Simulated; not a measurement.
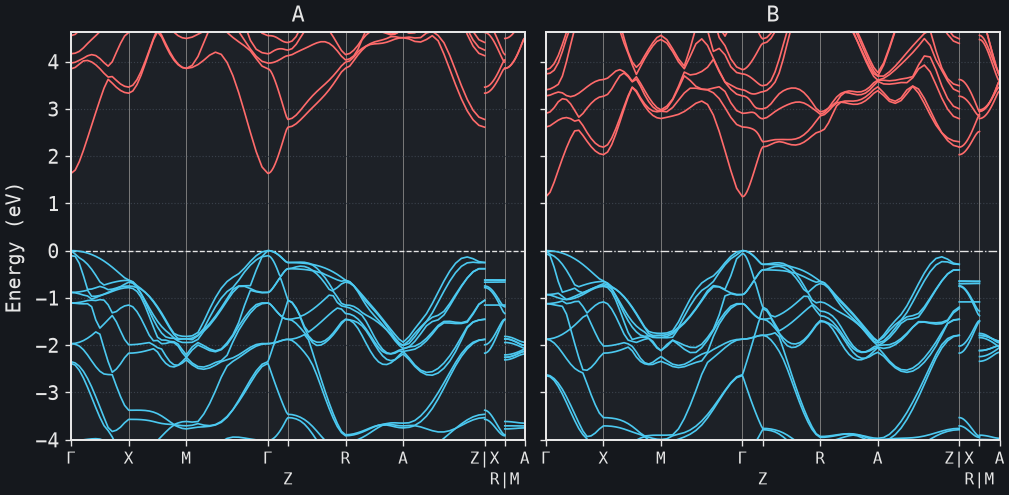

Band structures of two compounds with space group P-4m2 and 8 atoms in the cell that differ in one element, each in its own cell. Zero is the valence-band top, or the Fermi level for a metal. Computed with an electronic-structure code: DFT r2SCAN, scalar-relativistic, plane waves, PAW, no spin polarisation.

Which panel is which compound? They are ZnCd3S4 and ZnCd3Te4.

A is ZnCd3S4; B is ZnCd3Te4. Gaps along the path: ZnCd3S4 1.63 eV (direct), at 24.4 Å³ per atom; ZnCd3Te4 1.14 eV (direct), at 34.5 Å³ per atom. Going from S to the heavier Te narrows the gap by 0.49 eV.

ZnCd3S4 and ZnCd3Te4: the structure is an invented one, so it need not be a known or stable phase. Spin-orbit coupling is left out, which matters for Te.

Time and hardware: of two timed runs behind this (r2SCAN single point), the shorter took 64 s of wall time and the longer 2.3 min, on 4 threads of Arm Neoverse V2 or Intel Xeon 6975P-C (Granite Rapids). Shared hosts; development build.
